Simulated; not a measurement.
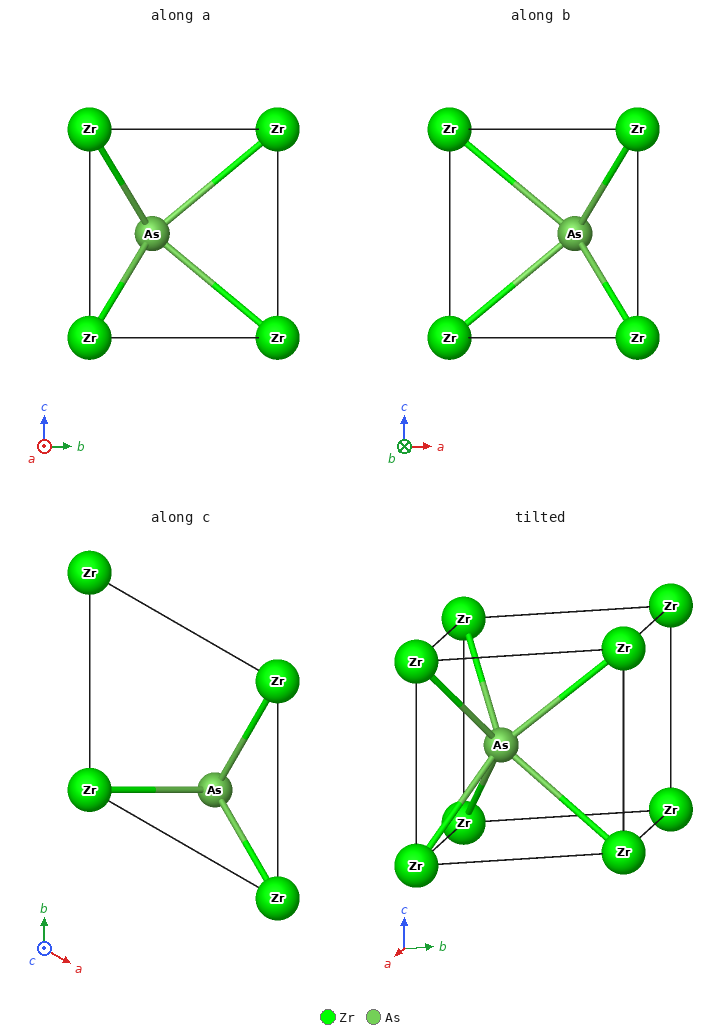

Drawn in the ball-and-stick manner and seen along the a axis, along the b axis, along the c axis and slightly off an axis. The conventional unit cell is outlined; an atom on or near a face, edge or corner is repeated at each equivalent position.

Lattice parameters: a = 3.685 Å, b = 3.685 Å, c = 3.536 Å, α = 90.00°, β = 90.00°, γ = 120.00°.

**Give the atomic positions as a table of Wyckoff sites.**

Space group P-6m2 (No. 187).
| atom | site | x | y | z |
| --- | --- | --- | --- | --- |
| Zr | 1a | 0.0000 | 0.0000 | 0.0000 |
| As | 1f | 0.6667 | 0.3333 | 0.5000 |

The cell started as a structure type filled with these elements by a generator (whether the compound takes this form wasn't checked). Atoms and cell were optimised with DFT PBE, scalar-relativistic, plane waves, PAW.

Run time: the PBE cell relaxation behind this (2 atoms in its input) needed 15 s (wall time) on 2 threads of Arm Neoverse V2, with a peak memory of 0.39 GiB. The host was shared, so the time is rough. The program was a development build.
